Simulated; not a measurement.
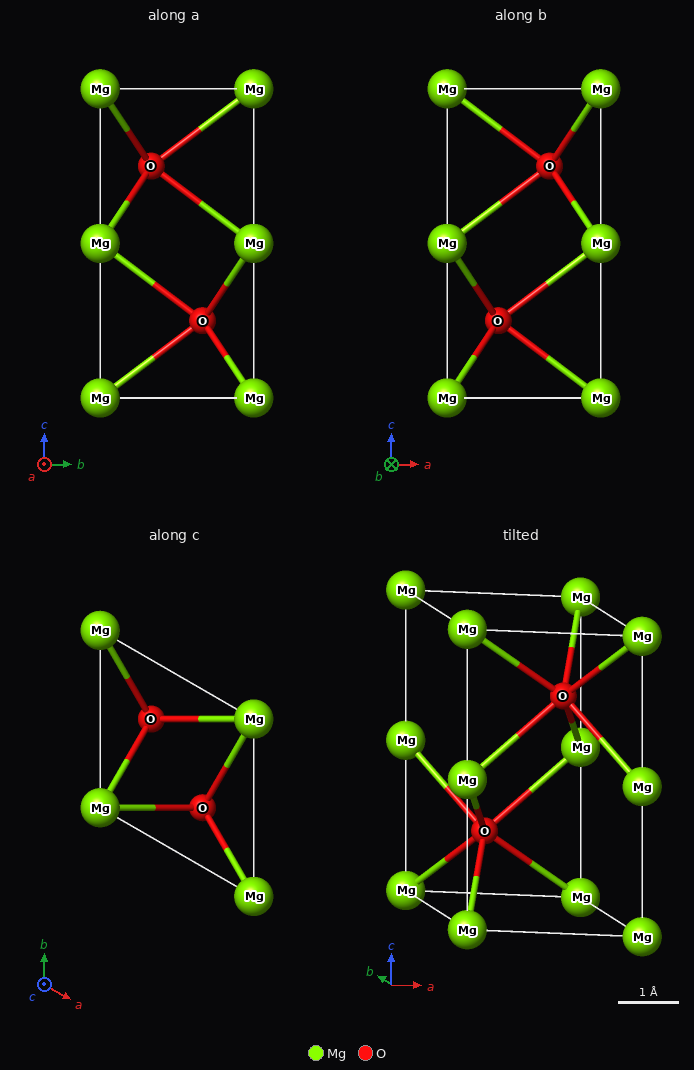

Structure drawing (ball-and-stick), viewed along the a axis, along the b axis, along the c axis and slightly off an axis. The box is the conventional unit cell; atoms on or close to its faces, edges and corners are drawn wherever they repeat.

Lattice parameters: a = 2.958 Å, b = 2.958 Å, c = 5.156 Å, α = 90.00°, β = 90.00°, γ = 120.00°.

> Put the structure into a table of Wyckoff sites.

Space group P6_3/mmc (No. 194).
```json
{"atom": "Mg", "site": "2a", "x": "0.0000", "y": "0.0000", "z": "0.0000"}
{"atom": "O", "site": "2c", "x": "0.3333", "y": "0.6667", "z": "0.2500"}
```

Starting structure: a structure type filled with these elements by a generator (whether the compound takes this form wasn't checked). It is drawn as it came out of a relaxation with the program, DFT PBE, scalar-relativistic, plane waves, PAW.

Timing: a run of the PBE cell relaxation behind this (4 atoms in its input) needed 16 s (wall time) on one thread of Arm Neoverse V2, with a peak memory of 0.32 GiB. The host was shared, so the time is rough. The program was a development build.
